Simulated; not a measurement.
GaCuSe₂ (space group P4/mmm, No. 123). Coordinates: the geometry relaxed with DFT, PBE, plane waves, PAW; the starting structure was generated, so it need not be a known form of this composition.

```cif
data_structure
_symmetry_space_group_name_H-M 'P 1'
_symmetry_Int_Tables_number 1
_cell_length_a 3.7640
_cell_length_b 3.7640
_cell_length_c 5.3015
_cell_angle_alpha 90.000
_cell_angle_beta 90.000
_cell_angle_gamma 90.000
_cell_volume 75.11
loop_
_atom_site_label
_atom_site_type_symbol
_atom_site_fract_x
_atom_site_fract_y
_atom_site_fract_z
_atom_site_occupancy
Cu1 Cu 0.00000 0.00000 0.00000 1
Se1 Se 0.00000 0.00000 0.50000 1
Ga1 Ga 0.50000 0.50000 0.50000 1
Se2 Se 0.50000 0.50000 0.00000 1
```

Describe how the polyhedra about Cu are linked (bonds: Cu–Se below 3 Å).

Cu: CuSe6 octahedron, sharing corners with six neighbours and edges with four neighbours.

They form a three-dimensional framework of corner- and edge-sharing octahedra.

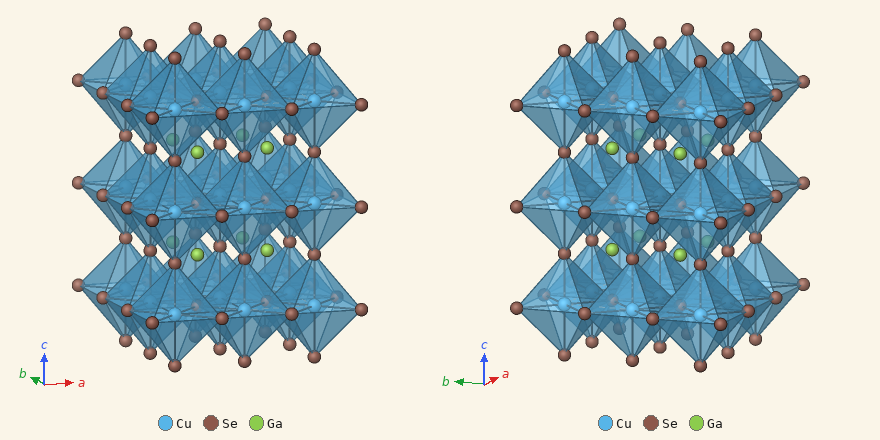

Polyhedra are drawn about Cu (bonds: Cu–Se below 3 Å); other atoms are plain spheres. Two views of the same piece.

Timing: the PBE relaxation behind this (4 atoms in its input) took 22 s (wall time) on 2 threads of Arm Neoverse N1, with a peak memory of 0.45 GiB. Command: `dft run input.yaml --threads 2 --pin off --max-ram 2211MiB --backend cpu --events-out ev --progress --plain --runs-dir out`. The host was shared with other jobs. The program was a development build.
